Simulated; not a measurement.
The input:

```
crystal:
  lattice:
    - [-2.2196201705, 2.2196201705, 4.4373777561]
    - [2.2196201705, -2.2196201705, 4.4373777561]
    - [2.2196201705, 2.2196201705, -4.4373777561]
  atoms:
    - { symbol: Al, position: [0.75, 0.25, 0.5] }
    - { symbol: Al, position: [0.25, 0.75, 0.5] }
    - { symbol: Al, position: [0.5, 0.5, 0.0] }
    - { symbol: Ga, position: [0.0, 0.0, 0.0] }
    - { symbol: "N", position: [0.6150803485, 0.1289345364, 0.0] }
    - { symbol: "N", position: [0.1289345364, 0.6150803485, 0.0] }
    - { symbol: "N", position: [0.8710654636, 0.8710654636, 0.486145812] }
    - { symbol: "N", position: [0.3849196515, 0.3849196515, 0.513854188] }
basis:
  ecutwfc: 420
kpoints:
  mp_grid: { grid: [8, 8, 8] }
  band_path:
    path:
      - [[0.0, 0.0, 0.0], [0.0, 0.0, 0.5], [0.25, 0.25, 0.25], [0.0, 0.5, 0.0], [0.0, 0.0, 0.0], [0.5, 0.5, -0.5], [0.31255248, 0.68744752, -0.31255248]]
      - [[-0.31255248, 0.31255248, 0.31255248], [0.0, 0.0, 0.0]]
      - [[0.0, 0.0, 0.5], [-0.12510496, 0.12510496, 0.5]]
      - [[0.5, 0.5, -0.12510496], [0.5, 0.5, -0.5]]
    npoints: 14
hamiltonian:
  xc: pbe
scf:
  occupations: { method: gaussian, width: 0.02 }
  n_extra_bands: 20
output:
  forces: true
  stress: true
  eigenvalues: true
  populations: true
  dos: { projected: true, de: 0.02, nscf_kmesh: { grid: [12, 12, 12] } }
  bader: true
  write_density: true
  write_potential: true
  elf: true
  volumetric_format: npy
```

Run as:
```bash
dft run input.yaml --threads 1 --pin off --max-ram 2560MiB --backend cpu --events-out ev --progress --plain --runs-dir out
```

What Bader charges does it give?

The Bader charges are Al +2.42 e, Ga +1.51 e and N −2.20 e. Summed over the cell, Al gives up most (7.3 e) and N takes most (8.8 e). N has the largest basins, 16.3 Å³ on average, and Al the smallest, 4.1 Å³.

The structure is an invented one, so it need not be a known or stable phase.

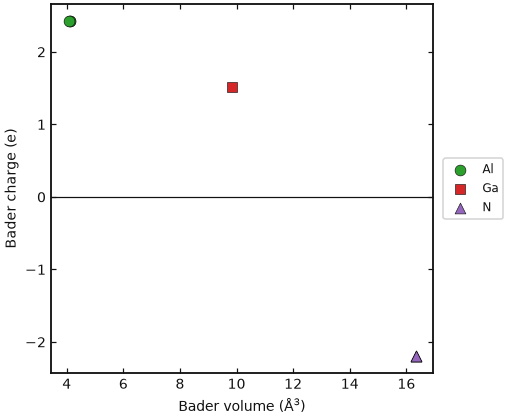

Bader charges of the atoms (positive: electrons lost), against the volumes of their basins.

The PBE single point behind this (8 atoms in its input) needed 3.5 min of wall time on one thread of Intel Xeon at 2.7 GHz, with a peak memory of 0.63 GiB. The host was shared, so the time is rough. The program was a development build.
